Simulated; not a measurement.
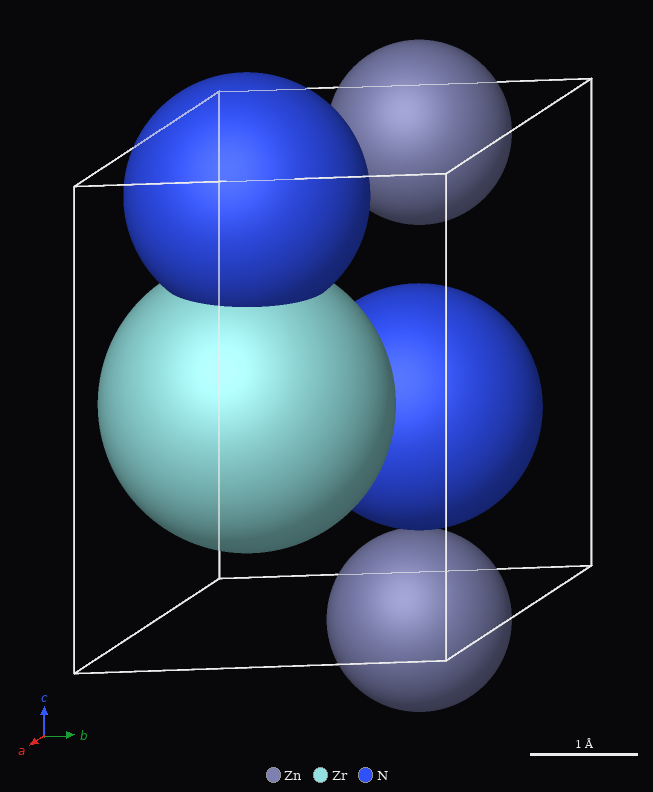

This space-filling model is shown slightly off an axis. Lines trace the edges of the conventional unit cell.

ZrZnN2, space group P3m1 (No. 156), a = 3.520 Å, b = 3.520 Å, c = 4.757 Å, α = 90.00°, β = 90.00°, γ = 120.00°. The model was built from a structure type filled with these elements by a generator (whether the compound takes this form wasn't checked). The cell was then strained or its atoms displaced on purpose. It was run through an electronic-structure code as a DFT input.

This one geometry was computed with an electronic-structure code (DFT, plane waves, PAW) at three levels of theory: r2SCAN, HSE06 and PBE. It was relaxed with r2SCAN and then strained.

Which level gives the highest pressure at this volume, and what does that say about its equilibrium volume?

Answer. Highest: PBE (10.6 GPa), which points to the largest equilibrium volume. Lowest, with the smallest volume: HSE06 (7.0 GPa). Levels within 0.5 GPa of each other can't be told apart.

How does the band gap change with the level of theory?

Answer. PBE: a gap of 0.92 eV, indirect; r2SCAN: a gap of 1.18 eV, indirect; HSE06: a gap of 1.93 eV, indirect.

Collect the results in a table.

Answer.
| level | cutoff (eV) | k-mesh of the run's cell | gap (eV) | pressure (GPa) |
| --- | --- | --- | --- | --- |
| r2SCAN | 500 | 12×12×6 | 1.18 | 7.8 |
| HSE06 | 420 | 6×6×4 | 1.93 | 7.0 |
| PBE | 420 | 12×12×6 | 0.92 | 10.6 |

Gaps are taken on the k-mesh, the band path or extra points of each run.

Wall-clock times with 4 atoms in the input: PBE single point, 6.6 s; r2SCAN single point, 14 s; HSE06 single point, 71 s. They ran on 2 threads (processor not recorded). The times give a sense of scale, and aren't a controlled comparison. The program was a development build.
